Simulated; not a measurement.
System: MgO.

Method: a formula put on the sites of a structure type, uncorrected energy per atom over the elements' standard states (H N O F Cl as gases), plane-wave PAW DFT, cell and atoms relaxed at 0 K and 0 GPa, spin start parallel or as listed, metals to 4 meV/atom. Level: PBE, no spin polarisation.

| setting | value |
| --- | --- |
| wave cutoff | 420 eV |

The names give the starting types; a cell can relax into another structure.

What does the calculation give for the formation energy of each starting structure type? The cases: CuPt (L1_1); BeAu type; ZrSi type.

The same space group, volume and energy are reached by BeAu type and CuPt (L1_1) (No. 225). The lowest are CuPt (L1_1) and BeAu type, which are equal within what the calculation resolves; ZrSi type is 0.210 eV/atom higher. In rising order: CuPt (L1_1) (−2.685), BeAu type (−2.685), ZrSi type (−2.475), in eV/atom. The volume per atom, in Å³, is 9.62 for CuPt (L1_1), 9.62 for BeAu type and 12.20 for ZrSi type. The final space group number is 225 for CuPt (L1_1), 225 for BeAu type and 63 for ZrSi type.

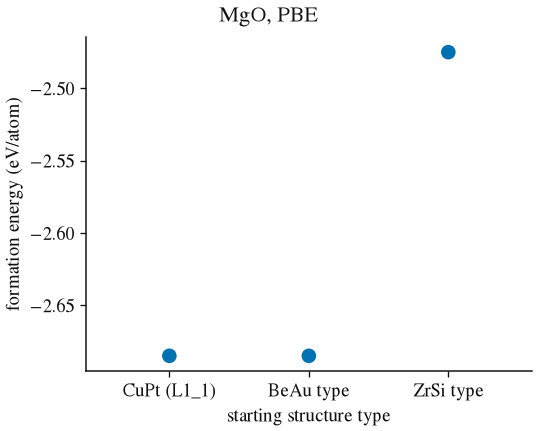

Run times: 3 timed runs behind this (PBE cell relaxation; inputs of 2 to 4 atoms) needed 3.9 to 82 s of wall time each, on one thread of Intel Xeon Platinum 8259CL (Skylake/Cascade Lake). Launch command: `dft run input.yaml --threads 1 --pin off --max-ram 2560MiB --backend cpu --events-out ev --progress --plain --runs-dir out`. The hosts were shared, and the program was a development build.
